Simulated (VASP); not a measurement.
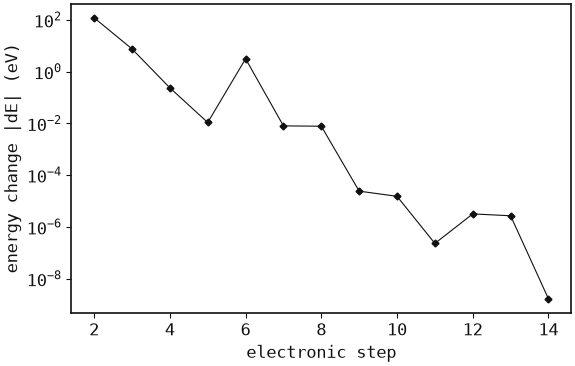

The plot shows the electronic steps of a calculation: energy change |dE|.

InSb (I-4m2, 2 atoms in the cell); DFT, r2SCAN, plane waves, PAW in VASP 6.6.1; cutoff 520 eV, 6×6×6 k-mesh, Fermi–Dirac smearing of 0.02 eV.

### How did this run end?

Converged, in 14 steps. The energy change falls unevenly and jumps up by a factor of two or more twice on the way down, most sharply at step 6 (by a factor of about 300). The jump at step 6 comes where the charge density, held fixed for the first 5 steps, starts to be updated.

### What is the energy change at the start and at the end?

It starts near 100 and ends near 2 × 10⁻⁹ eV.

Cost: the r2SCAN single point behind this (2 atoms in its input) took 1.8 min of wall time on one MPI rank of Intel Xeon Platinum 8488C. Launch command: `mpirun -np 1 vasp_std`. The host was shared with other jobs, which can slow a run.
